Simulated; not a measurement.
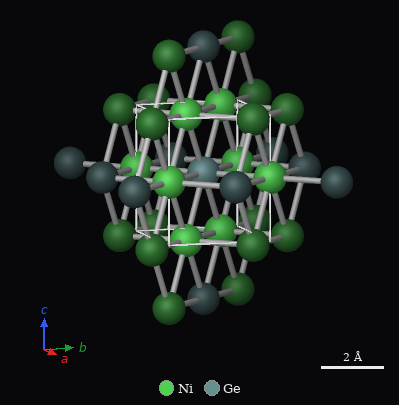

Crystal structure, ball-and-stick style, seen slightly off an axis. The parallelepiped is the simulation cell. Every bond is drawn to its end, so some atoms lie outside the box, in fainter colours.

```xyz
4
Lattice="2.4437 -2.4833 0.0000 2.4437 2.4833 0.0000 0.0000 0.0000 4.1612" Properties=species:S:1:pos:R:3 pbc="T T T"
Ni    2.4437    2.4833    2.0806
Ni    2.4437   -1.2482    0.0000
Ni    2.4437    1.2482    0.0000
Ge    2.4437    0.0000    2.0806
```

Level of theory: DFT PBE, scalar-relativistic, plane waves, PAW. Settings were plane waves up to 420 eV, a 14×14×12 grid in reciprocal space, Gaussian smearing of 0.1 eV, no spin polarisation (a spin-restricted run, not always the ground state).

What does a Bader analysis give?

Answer. Ni -0.12 to -0.05 e; Ge +0.21 e. Little charge moves, as in a metallic or covalent solid.

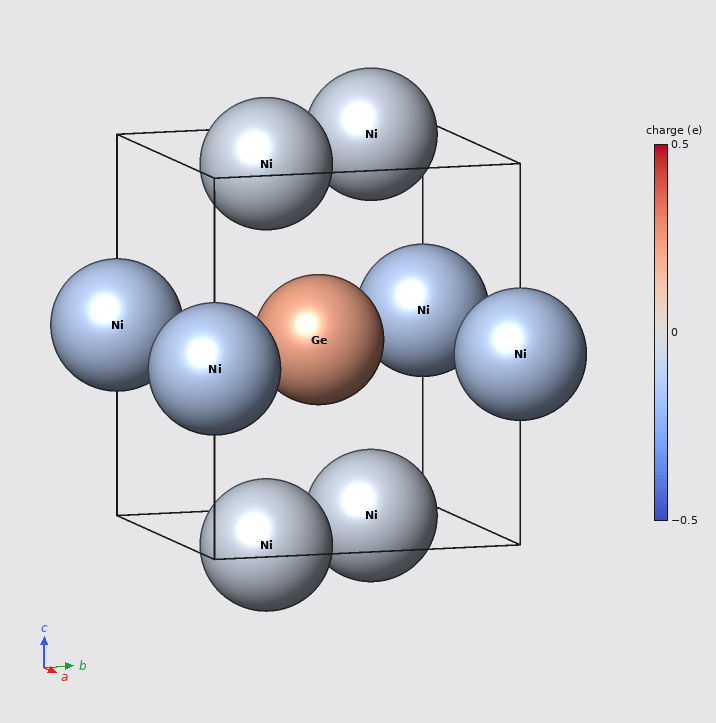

The atoms coloured by those charges.

Origin of the cell: a random cell made by a generator, so it need not be a real form of the compound. Earlier steps of the study may have refined or changed the cell and positions. It was the input of a calculation with the program.

Timing: the PBE single point behind this (4 atoms in its input) took 38 s on 4 threads of Arm Neoverse V1, with a peak memory of 1.1 GiB. Command: `dft run input.yaml --threads 4 --pin off --max-ram 8192MiB --backend cpu --events-out ev --progress --plain --runs-dir out`. The host was shared with other jobs. The program was a development build.
